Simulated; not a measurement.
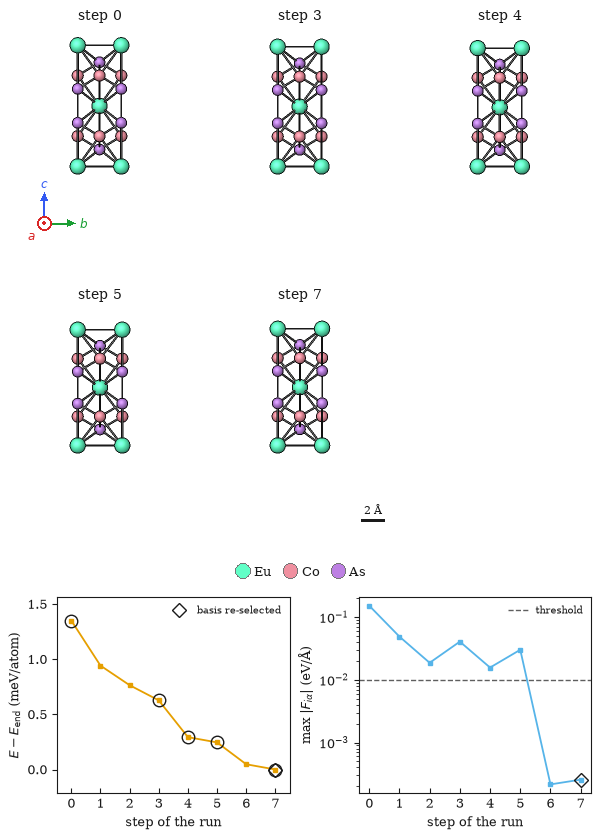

Frames of a relaxation of solid EuCo$_{2}$As$_{2}$ (built on the ThCr2Si2 type), marked on the history of the run. The picture is a ball-and-stick view of the conventional cell (2 times the calculation's cell), seen along the a axis. Lengths and directions refer to the drawn axes.

Case: volume × 0.945.

The calculation used an electronic-structure code, DFT PBE+U, scalar-relativistic, plane waves, PAW. (plane-wave cutoff 420 eV; k-point mesh 10 × 10 × 10; occupations gaussian; smearing width 0.05 eV; U Eu 6.0 eV; collinear spin; cell relaxed at fixed volume; force threshold 0.01 eV/Å; at most 40 steps)

Question: Describe the path.

Answer: Over 6 accepted moves (7 points after the start) the energy falls by 1.4 meV per atom. Largest force component: 0.15 eV/Å at the start, 0.00026 eV/Å at the end. The pressure goes from 4.77 to 3.05 GPa. The SCF was repeated once at an unchanged geometry on a basis and grid sized afresh for the cell, which shifted the energy by less than 0.05 meV per atom at most. The largest moves relative to the cell, 0.019 Å, are those of As atoms. Co and Eu stay in place. The drawn cell changes at constant volume: a = b 3.931 → 4.006 Å (+1.9 %), c 10.935 → 10.530 Å (−3.7 %). Near-neighbour distances that change, for instance: As–Eu 3.933 → 3.807 Å, Co–Eu 3.367 → 3.308 Å, As–Co 2.303 → 2.322 Å, As–Eu 3.175 → 3.186 Å. The space group stays I4/mmm (No. 139). The run took 2.7 min on 4 threads of Arm Neoverse V2, on a shared host, peak memory 1.2 GiB. Energy changes below include the shifts from bases selected anew. From step 0 to 3: As atoms move most (0.02 Å), energy −0.7 meV per atom. From step 3 to 4: energy −0.3 meV per atom. From step 4 to 5: energy 0.0 meV per atom. From step 5 to 7: energy −0.2 meV per atom.
